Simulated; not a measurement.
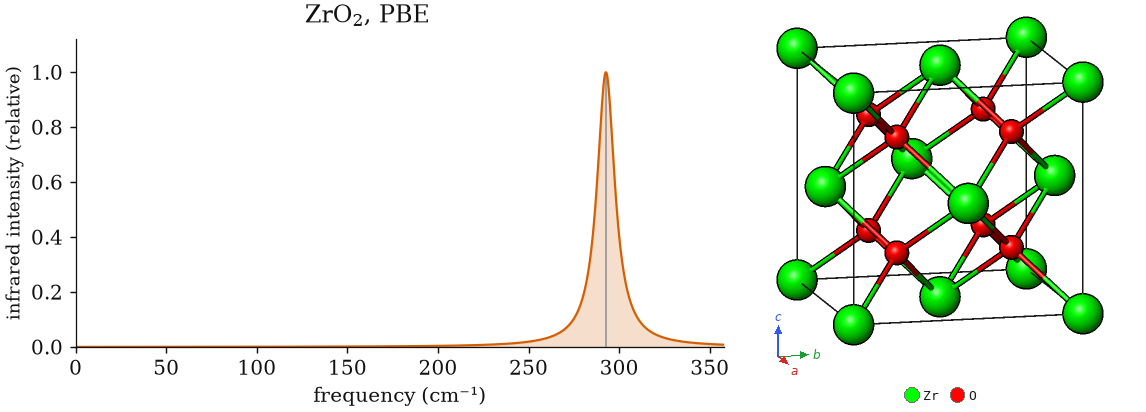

The picture above shows the infrared spectrum of the zone-centre phonons for ZrO₂, space group Fm-3m (No. 225) (cell built by us, not taken from a database). Lines are broadened by Lorentzians of 12 cm⁻¹ full width; the spectrum is scaled to its strongest line. These are zero-field (TO) frequencies; inactive modes don't show. The conventional cell is drawn beside the plot.

Structure:
```yaml
crystal:
  lattice:
    - [0.00000, 2.50190, 2.50190]
    - [2.50190, 0.00000, 2.50190]
    - [2.50190, 2.50190, 0.00000]
  atoms:
    - { symbol: Zr, position: [0.00000, 0.00000, 0.00000] }
    - { symbol: O, position: [0.25000, 0.25000, 0.25000] }
    - { symbol: O, position: [0.75000, 0.75000, 0.75000] }
```

Method: infrared-active and silent optical phonons at the zone centre of an insulator with atoms at rest in the given cell, intensity summed over the level, zero macroscopic field, imaginary frequencies are negative; PAW. Level: PBE, no spin polarisation.

```csv
setting,value
wave cutoff,420 eV
k mesh,8×8×8
occupations,fixed
pressure,18.1 GPa
```

Q: Which are the strongest infrared lines?

A: The strongest infrared line is at 292.7 cm⁻¹, the only infrared-active level.

The computed values:

```csv
frequency (cm⁻¹),degeneracy,infrared ((D/Å)²/amu)
292.7,3,96.9
605.4,3,0
```

Cost: the PBE phonon run behind this needed 42 s of wall time on one thread of Arm Neoverse N1. The command was `dft run input.yaml --threads 1 --pin off --max-ram 1228MiB --backend cpu --events-out ev --progress --plain --runs-dir out`. The host was shared, so the time is rough. The program was a development build.
